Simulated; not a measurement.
**Conductance against twist: 4,4'-biphenylene with direct metal-carbon ends, rings twisted by 0 degrees, between Ag (111) faces with adatoms, and onwards**

Wanted: G at twists from flat to perpendicular.

Calculated with an electronic-structure code; DFT PBE, plane waves, PAW; transmission of a junction between electrodes.

### Step 1. The structure

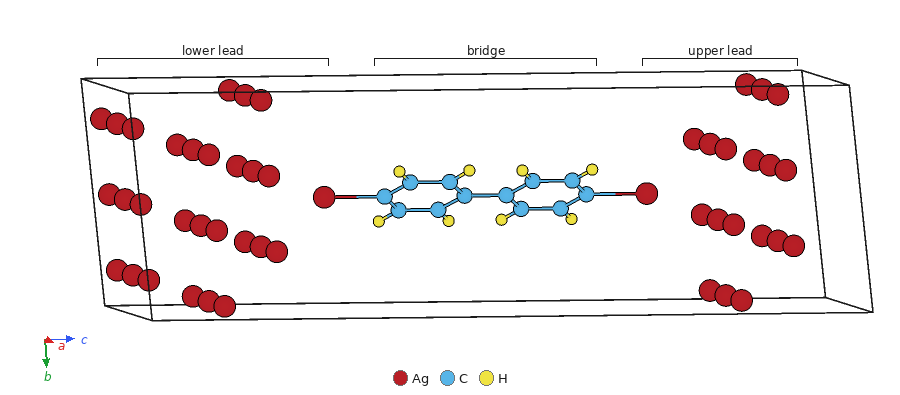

The cell as given, from the side, with the c axis across the page (silver red, carbon blue, hydrogen yellow).

The cell holds 67 atoms: 47 Ag, 12 C and 8 H. Cell: a = 8.803 Å, b = 8.803 Å, c = 25.418 Å, α = 90.0°, β = 90.0°, γ = 60.0°. Electrodes: Ag (111) 3x3 face with an adatom; the apex atoms were set 11.377 Å apart; the free molecule is c1ccc(-c2ccccc2)cc1. Regions: lower lead, 28 atoms (28 Ag); bridge, 20 atoms (12 C and 8 H); upper lead, 19 atoms (19 Ag). The structure is stacked along c, and the current runs across the ab planes.

### Step 2. Transmission, twist 0 degree

The cell is now read as a scatterer between two semi-infinite leads, named by two sites one period apart. The scattering states in its self-consistent potential are matched to the leads' states at each energy. A mesh across the current samples the surface zone of the faces.

Input file input.yaml:

```yaml
crystal:
  lattice:
    - [8.8034794258, 0.0, 0.0]
    - [4.4017397129, 7.6240368244, 0.0]
    - [0.0, 0.0, 25.4178183645]
  atoms:
    - { symbol: Ag, position: [0.833333333, 0.833333333, 0.0] }
    - { symbol: Ag, position: [0.833333333, 0.166666667, 0.0] }
    - { symbol: Ag, position: [0.833333333, 0.5, 0.0] }
    - { symbol: Ag, position: [0.166666667, 0.833333333, 0.0] }
    - { symbol: Ag, position: [0.166666667, 0.166666667, 0.0] }
    - { symbol: Ag, position: [0.166666667, 0.5, 0.0] }
    - { symbol: Ag, position: [0.5, 0.833333333, 0.0] }
    - { symbol: Ag, position: [0.5, 0.166666667, 0.0] }
    - { symbol: Ag, position: [0.5, 0.5, 0.0] }
    - { symbol: Ag, position: [0.944444444, 0.944444444, 0.094264723] }
    - { symbol: Ag, position: [0.944444444, 0.277777778, 0.094264723] }
    - { symbol: Ag, position: [0.944444444, 0.611111111, 0.094264723] }
    - { symbol: Ag, position: [0.277777778, 0.944444444, 0.094264723] }
    - { symbol: Ag, position: [0.277777778, 0.277777778, 0.094264723] }
    - { symbol: Ag, position: [0.277777778, 0.611111111, 0.094264723] }
    - { symbol: Ag, position: [0.611111111, 0.944444444, 0.094264723] }
    - { symbol: Ag, position: [0.611111111, 0.277777778, 0.094264723] }
    - { symbol: Ag, position: [0.611111111, 0.611111111, 0.094264723] }
    - { symbol: Ag, position: [0.055555556, 0.055555556, 0.188529447] }
    - { symbol: Ag, position: [0.055555556, 0.388888889, 0.188529447] }
    - { symbol: Ag, position: [0.055555556, 0.722222222, 0.188529447] }
    - { symbol: Ag, position: [0.388888889, 0.055555556, 0.188529447] }
    - { symbol: Ag, position: [0.388888889, 0.388888889, 0.188529447] }
    - { symbol: Ag, position: [0.388888889, 0.722222222, 0.188529447] }
    - { symbol: Ag, position: [0.722222222, 0.055555556, 0.188529447] }
    - { symbol: Ag, position: [0.722222222, 0.388888889, 0.188529447] }
    - { symbol: Ag, position: [0.722222222, 0.722222222, 0.188529447] }
    - { symbol: Ag, position: [0.5, 0.5, 0.27619564] }
    - { symbol: C, position: [0.500000775, 0.499999855, 0.360099379] }
    - { symbol: C, position: [0.657820842, 0.428354976, 0.387559102] }
    - { symbol: C, position: [0.657688667, 0.428482441, 0.442545408] }
    - { symbol: C, position: [0.500001476, 0.499999072, 0.471036746] }
    - { symbol: C, position: [0.342313668, 0.571517485, 0.442545526] }
    - { symbol: C, position: [0.342181099, 0.571645578, 0.387559225] }
    - { symbol: C, position: [0.500001439, 0.499998127, 0.52896311] }
    - { symbol: C, position: [0.657693102, 0.428410349, 0.55745457] }
    - { symbol: C, position: [0.657816966, 0.428421668, 0.612440922] }
    - { symbol: C, position: [0.500000999, 0.499997922, 0.639900621] }
    - { symbol: C, position: [0.342185381, 0.571573176, 0.612440676] }
    - { symbol: C, position: [0.342309885, 0.571584625, 0.557454347] }
    - { symbol: H, position: [0.78129319, 0.371939911, 0.366271821] }
    - { symbol: H, position: [0.782530775, 0.370485877, 0.463240767] }
    - { symbol: H, position: [0.217472047, 0.629515641, 0.463240978] }
    - { symbol: H, position: [0.218708394, 0.628061891, 0.366272051] }
    - { symbol: H, position: [0.782368995, 0.373188284, 0.536759292] }
    - { symbol: H, position: [0.781241466, 0.372807929, 0.633728244] }
    - { symbol: H, position: [0.21876031, 0.627189363, 0.633727889] }
    - { symbol: H, position: [0.217634232, 0.626806142, 0.536758874] }
    - { symbol: Ag, position: [0.5, 0.5, 0.72380436] }
    - { symbol: Ag, position: [0.277777778, 0.277777778, 0.811470553] }
    - { symbol: Ag, position: [0.277777778, 0.611111111, 0.811470553] }
    - { symbol: Ag, position: [0.277777778, 0.944444444, 0.811470553] }
    - { symbol: Ag, position: [0.611111111, 0.277777778, 0.811470553] }
    - { symbol: Ag, position: [0.611111111, 0.611111111, 0.811470553] }
    - { symbol: Ag, position: [0.611111111, 0.944444444, 0.811470553] }
    - { symbol: Ag, position: [0.944444444, 0.277777778, 0.811470553] }
    - { symbol: Ag, position: [0.944444444, 0.611111111, 0.811470553] }
    - { symbol: Ag, position: [0.944444444, 0.944444444, 0.811470553] }
    - { symbol: Ag, position: [0.388888889, 0.388888889, 0.905735277] }
    - { symbol: Ag, position: [0.388888889, 0.722222222, 0.905735277] }
    - { symbol: Ag, position: [0.388888889, 0.055555556, 0.905735277] }
    - { symbol: Ag, position: [0.722222222, 0.388888889, 0.905735277] }
    - { symbol: Ag, position: [0.722222222, 0.722222222, 0.905735277] }
    - { symbol: Ag, position: [0.722222222, 0.055555556, 0.905735277] }
    - { symbol: Ag, position: [0.055555556, 0.388888889, 0.905735277] }
    - { symbol: Ag, position: [0.055555556, 0.722222222, 0.905735277] }
    - { symbol: Ag, position: [0.055555556, 0.055555556, 0.905735277] }
kpoints:
  mp_grid: { grid: [4, 4, 1] }
scf:
  occupations: { method: fermi_dirac, width: 0.1 }
hamiltonian:
  xc: pbe
output:
  transmission: { leads: [[58, 8]], e_range: [-0.7, 0.7], de: 0.035, kmesh: [4, 4] }
  dos: { projected: true, e_range: [-5, 4] }
  write_potential: true
  write_density: true
  volumetric_format: npy
```

On the command line:

```console
> dft run input.yaml --threads 16 --pin off --max-ram 61440MiB --backend cuda --events-out ev --progress --plain --runs-dir out --max-vram 78GiB
```

Numbers of over 12 decimals in the logs are rounded to 6 here.

What it wrote:

```text
Engine: dft, aarch64-unknown-linux-gnu
Pseudopotentials: kind: paw
Pseudopotential: Ag, paw, valence charge 19, recommended cutoff 420 eV (normal), Ag.paw
Pseudopotential: C, paw, valence charge 4, recommended cutoff 420 eV (normal), C.paw
Pseudopotential: H, paw, valence charge 1, recommended cutoff 420 eV (normal), H.paw
Functional definition: PBE
  parameter kappa = 0.804
  parameter beta = 0.066725
  exchange = pbe_x(kappa = kappa, mu = beta*pi^2/3)
  correlation = pbe_c(beta = beta)
[...]
Crystal: 67 atoms, lattice volume = 1705.994 Å³
Basis set: ecut = 420 eV, 33427 PW (Γ)
Bands: 570, of which v1, the nominal top of the filled ones, is band 475 counted from 1 (474 counted from 0)
Symmetry: 1 space group operations
Space group: P1 (ITA 1), of the structure as read, at distance tolerance 1.2e-4 Å
k-points: 10 of 16 (time reversal used)
Non-local potential: Ag, projectors of the file, l = 0: 3, l = 1: 2, l = 2: 2, l = 3: 1
Non-local potential: C, projectors of the file, l = 0: 2, l = 1: 2, l = 2: 1
Non-local potential: H, projectors of the file, l = 0: 2, l = 1: 1
PAW form: soft (Blöchl's): semilocal exchange-correlation on the pseudo side does not see the compensation charge
PAW one-centre angular grid: Ag, 590 points (default); XC on 64 Gauss nodes
PAW one-centre angular grid: C, 110 points (default); XC on 64 Gauss nodes
PAW one-centre angular grid: H, 110 points (default); XC on 64 Gauss nodes
Initial density: superposition of atomic densities (neutral atoms: chi_scale 0, normalization atom), corrected by the library's trained network
Initial wavefunctions: pseudopotential atomic-orbital guess
[...]
Functional: x = pbe(κ = 0.804, μ = 0.219515), c = pbe(β = 0.066725)
SCF iter   1: F=—  HF=-359884.908438 eV  |F-HF|=—  |Δ(HF+E_count)|=         —  Δρ=2.76e-3  dr2=1.14e0  ethr=1.77e-3  ⟨swp⟩=5.1  Hψ=20061  notcnv=0  defer=605
preconditioner: auto → LDOS  [metal: Δε(μ)=0.053 eV  Ē_g=9.344 eV  σ=0.100 eV  W_gap=0.13  n_scr=440 (ndim 8)  ℏωp=21.5 eV  f_vac=0.397  D(μ)=17.25/eV (n_scr^D=64)  β→1.0]
SCF iter   2: F=—  HF=-359884.929213 eV  |F-HF|=—  |Δ(HF+E_count)|=   2.08e-2  Δρ=4.15e-3  dr2=1.72e0  ethr=1.20e-4  ⟨swp⟩=2.0  Hψ=9698  notcnv=0  defer=663
SCF iter   3: F=—  HF=-359884.762869 eV  |F-HF|=—  |Δ(HF+E_count)|=   1.66e-1  Δρ=1.39e-3  dr2=2.08e-1  ethr=1.20e-4  ⟨swp⟩=2.0  Hψ=9642  notcnv=0  defer=650
SCF iter   4: F=—  HF=-359884.751563 eV  |F-HF|=—  |Δ(HF+E_count)|=   1.13e-2  Δρ=1.08e-3  dr2=6.37e-2  ethr=2.19e-5  ⟨swp⟩=2.0  Hψ=9400  notcnv=0  defer=651
SCF iter   5: F=—  HF=-359884.753645 eV  |F-HF|=—  |Δ(HF+E_count)|=   2.08e-3  Δρ=2.34e-4  dr2=5.97e-3  ethr=6.72e-6  ⟨swp⟩=2.0  Hψ=7897  notcnv=0  defer=651
SCF iter   6: F=—  HF=-359884.760507 eV  |F-HF|=—  |Δ(HF+E_count)|=   6.86e-3  Δρ=9.28e-5  dr2=2.76e-4  ethr=6.30e-7  ⟨swp⟩=2.0  Hψ=7915  notcnv=0  defer=651
[...]
SCF iter   9: F=—  HF=-359884.753659 eV  |F-HF|=—  |Δ(HF+E_count)|=   1.58e-2  Δρ=4.55e-6  dr2=2.15e-6  ethr=2.46e-9  ⟨swp⟩=2.0  Hψ=8517  notcnv=0  defer=656
SCF iter  10: F=—  HF=-359884.753659 eV  |F-HF|=—  |Δ(HF+E_count)|=   7.72e-8  Δρ=1.17e-6  dr2=1.12e-7  ethr=2.26e-10  ⟨swp⟩=2.0  Hψ=7825  notcnv=0  defer=656
SCF iter  11: F=-359884.753659 eV  HF=-359884.753659 eV  |F-HF|=3.38e-9  |Δ(HF+E_count)|=  3.49e-10  Δρ=3.31e-7  dr2=5.84e-9  ethr=1.05e-11  ⟨swp⟩=14.1  Hψ=20022  notcnv=0
SCF 1 converged in 11 iterations: F = -359884.753659 eV  dr2 = 5.84e-9
  greatest PAW one-centre occupation: 1.000 electrons in one spin orbital (limit 2), on the Ag atom at site 27 (counted from 0), in its partial waves of l = 0
transmission: 40 of 320 steps passed
transmission: 70 of 320 steps passed
[...]
transmission: 320 of 320 steps passed
[...]
SCF converged after 11 iterations
[...]
--- Transmission ---
  basis      : 583 plane waves across, 32 finite elements along
  points     : 10, standing for a mesh of 4 x 4
  on the GPU : 10 of these points
  filling    : by the input's occupations and mesh, since the crystals that have channels conduct as metals do. If one of these is a semiconductor, that mesh has misplaced its level
  energies   : 41 from -0.700000 to 0.700000 eV about the Fermi level, 0.035000 eV apart; the leads are filled to 0.000000 eV, and channels, transmission and decay are at 0.000000 eV
  crystal 0  : Ag9, at the sites [58, 8], period 2.3960 Å, over 11.98 Å; its Hamiltonian steps by up to 75.1 meV: too much for a lead, lay more layers or, if its atoms are ordered, name the step of that order
    offset         : up to 0.0000 Å between an atom of the period and one for which it stands
    filled         : 34.8 meV under the level at which it is neutral
    channels       : 7.437500e0 a spin
    conductance    : 8.8624e14 S/m² at 300 K; may be off by some 0.0 % by where its bands' edges are placed, 11.6 % from the k-mesh, 0.1 % from the distance to neutral
  junction   : crystal 0 to crystal 0, 0.50 to 23.52 Å
    transmission   : 6.931029e-3 a spin
    conductance    : 8.4970e11 S/m² at 300 K (1.0063e12 on every other point, 8.4789e11 on every other energy)
    error estimate : 0.2 % from the energy spacing and 38.1 % from band edges of the leads and from resonances (wavevectors taken as independent; lower de), 37.7 % from the k-mesh, 82.0 % from the steps of its leads' Hamiltonians or their offsets (lay more layers), 14.5 % from the distance to neutral
    resistance     : 1.1758e0 Ω µm² beyond half of each lead's own
```

Run time: 2.3 min. Hardware: 1 × NVIDIA GB200 with 16 threads of Arm Neoverse V2, shared host; peak memory 16 GiB.

In the SCF lines HF is the Harris–Foulkes energy and dr2 the Hartree energy of the density residual, in eV; the loop may stop once dr2 is under the threshold and the program's other checks hold. Hψ counts applications of the Hamiltonian.

This step gave:

```
energy at zero smearing                                      : -359884.4536 eV
transmission at the Fermi level                              : 0.006931
step of the lead's Hamiltonian                               : 75.1 meV
conductance                                                  : 0.007361 G₀
conductance of the bulk lead, a 3×3 cell, mean over the mesh : 7.677 G₀
channels of the bulk lead, one spin, mean over the mesh      : 7.438
```

The transmission, one spin by energy, zero at the Fermi level:

```
energy (eV)  transmission, one spin
     -0.700                  0.0395
     -0.630                   0.101
     -0.560                   0.958
     -0.525                   0.385
     -0.455                  0.0649
     -0.385                  0.0301
     -0.280                  0.0163
     -0.210                  0.0121
     -0.140                 0.00958
     -0.035                 0.00720
      0.000                 0.00693
      0.035                 0.00628
      0.140                  0.0635
      0.210                 0.00441
      0.280                 0.00366
      0.385                 0.00888
      0.455                  0.0880
      0.525                 0.00216
      0.630                 0.00197
      0.700                 0.00193
```

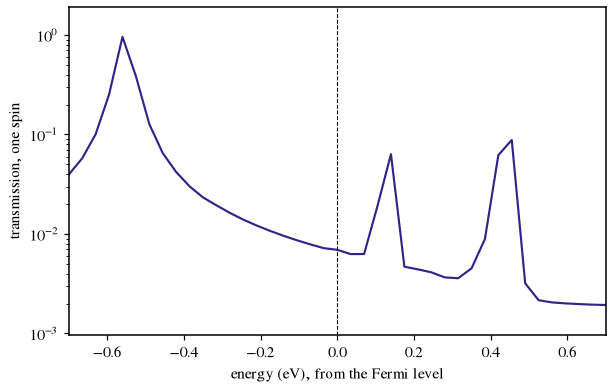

Transmission, one spin against energy.

The open channels of the lead, one spin by energy, zero at the Fermi level:

```
energy (eV)  open channels of the lead, one spin
     -0.700                                 5.69
     -0.595                                 5.69
     -0.490                                 6.06
     -0.385                                 6.81
     -0.280                                 7.56
     -0.175                                 7.69
     -0.070                                 7.69
      0.000                                 7.44
      0.070                                 7.69
      0.175                                 7.69
      0.280                                 7.69
      0.385                                 7.31
      0.490                                 7.31
      0.595                                 7.31
      0.700                                 7.31
```

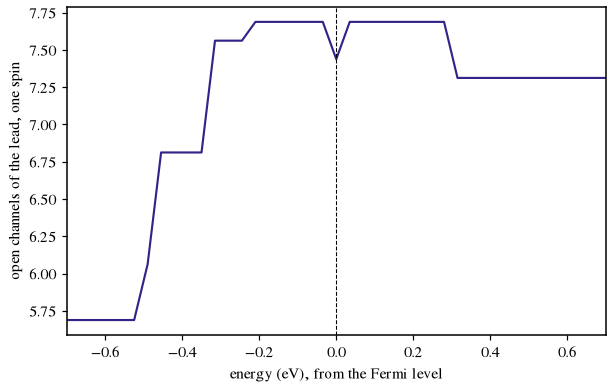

Open channels of the lead, one spin, plotted against energy.

The planar mean of the electrostatic potential energy, less the Fermi level oscillates, so the rows of the table below give means over windows of 1 Å about each position, cut where the curve ends. Its maxima inside the range that stand out by 2 % of the span (Å: eV): 1.1: 1.07, 3.7: 0.992, 8.2: 4.58, 10.6: 4.17, 12.7: 4.40, 14.8: 4.17, 17.1: 4.60, 21.7: 0.992, 24.3: 1.07. Its minima: 2.4: -12.1, 4.7: -11.6, 9.6: 2.04, 11.6: 2.05, 14.0: 2.06, 15.8: 2.04, 20.6: -11.9, 23.2: -11.7.

The planar mean of the electrostatic potential energy, less the Fermi level by z; means over each step:

```
z (Å)  planar mean of the electrostatic potential energy, less the Fermi level (eV)
    0                                                                         -10.1
    1                                                                         -1.40
    2                                                                         -7.90
    3                                                                         -5.56
    4                                                                         -3.22
    5                                                                         -9.47
    6                                                                          1.28
    7                                                                          2.89
    8                                                                          4.22
    9                                                                          3.19
   10                                                                          2.78
   11                                                                          2.98
   12                                                                          2.94
   13                                                                          3.76
   14                                                                          2.36
   15                                                                          3.45
   16                                                                          2.41
   17                                                                          4.28
   18                                                                          3.35
   19                                                                          2.62
   20                                                                         -4.97
   21                                                                         -7.92
   22                                                                         -1.57
   23                                                                         -10.0
   24                                                                         -1.72
   25                                                                         -6.38
```

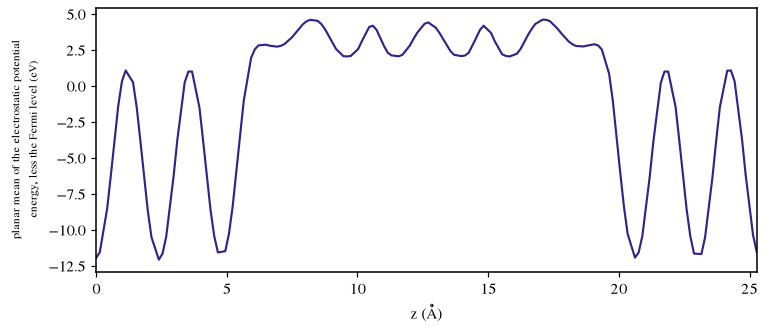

Planar mean of the electrostatic potential energy, less the Fermi level, plotted against z.

By hand: the program gives 8.4970 × 10^11 S/m² over the cell's cross-section of 67.12 Å² = 6.712 × 10^-19 m², so one cell conducts 5.703 × 10^-7 S. Divided by G0 = 2e²/h = 7.748 × 10^-5 S this is 0.00736 G0, a resistance of 1753 kΩ.

The conductance is 0.00736 G₀. The value hangs on where a semilocal functional puts the molecule's levels, which is known only roughly. The lead's Hamiltonian steps by 75.1 meV, which the program calls too much for a lead. The largest term of the program's error estimate is 82 %, from the steps of its leads' Hamiltonians or their offsets.

(Part 1 of 3 ends here.)

[Logs are printed without paths, hosts, clocks, repeated set-up lines and the standing remarks that a program may print on its own settings, such as how far it seeks lower states.]

[Hosts, paths, dates, database ids (printed as entryN), source tags and the programs' standing remarks are cut or masked in the printed files.]
